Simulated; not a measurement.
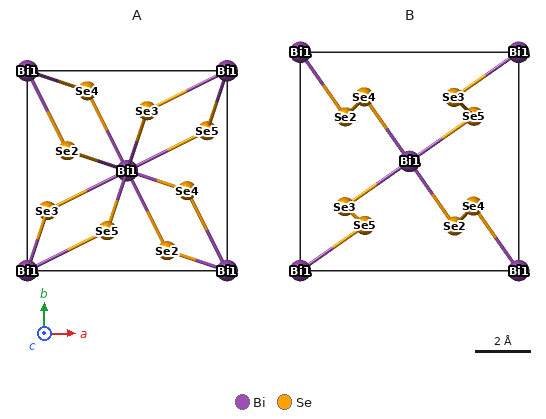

Two geometries of solid BiSe₄ (a generated structure, set up in I4/m) (coarse preliminary run), drawn at one scale. One is the start of a relaxation, the other its converged end. A ball-and-stick model of the conventional cell (2 times the calculation's cell), seen along the c axis. Lengths and directions refer to the drawn axes.

Theory: DFT PBE, scalar-relativistic, plane waves, PAW. (plane-wave cutoff 420 eV; k-point mesh 4 × 4 × 4; occupations gaussian; smearing width 0.1 eV; no spin polarisation; cell and atoms relaxed; force threshold 0.04 eV/Å; at most 70 steps)

Q: Which one is relaxed?

A: Structure B is the relaxed one. Over 11 accepted moves (13 points after the start) the energy falls by 408 meV per atom. The largest force component goes from 0.18 to 0.009 eV/Å. The pressure goes from −5.17 to 0.02 GPa. The line search rejected the trial step at point 8 of the run, counted from 0. At 1 point the geometry stayed and the basis and grid were re-selected for the new cell (energy shift of 0.6 meV per atom at most each time). The largest moves relative to the cell, 0.84 Å, are those of Se2, Se3, Se4 and Se5. Se2 goes along +b. Bi stays in place. The drawn cell changes as follows: a = b 7.387 → 8.072 Å (+9.3 %), c 4.634 → 4.655 Å (+0.4 %); the volume changes by +19.9 %. Among the contacts that change: Se2–Se4 3.304 → 4.694 Å, Se2–Se3 3.304 → 4.079 Å, Se2–Se3 (another image) 3.290 → 4.054 Å, Se2–Se4 (another image) 3.290 → 2.539 Å. New near contacts form, among them: Se2–Se4 (3.29 → 2.54 Å), Se3–Se5 (3.29 → 2.54 Å). The space group stays I4/m (No. 87).

The PBE cell relaxation behind this (5 atoms in its input) took 2.5 min on one thread of Intel Xeon at 2.5 GHz (Skylake/Cascade Lake), with a peak memory of 0.5 GiB. Launch command: `dft run input.yaml --threads 1 --pin off --max-ram 2560MiB --backend cpu --events-out ev --progress --plain --runs-dir out`. The host was shared, and the program was a development build.
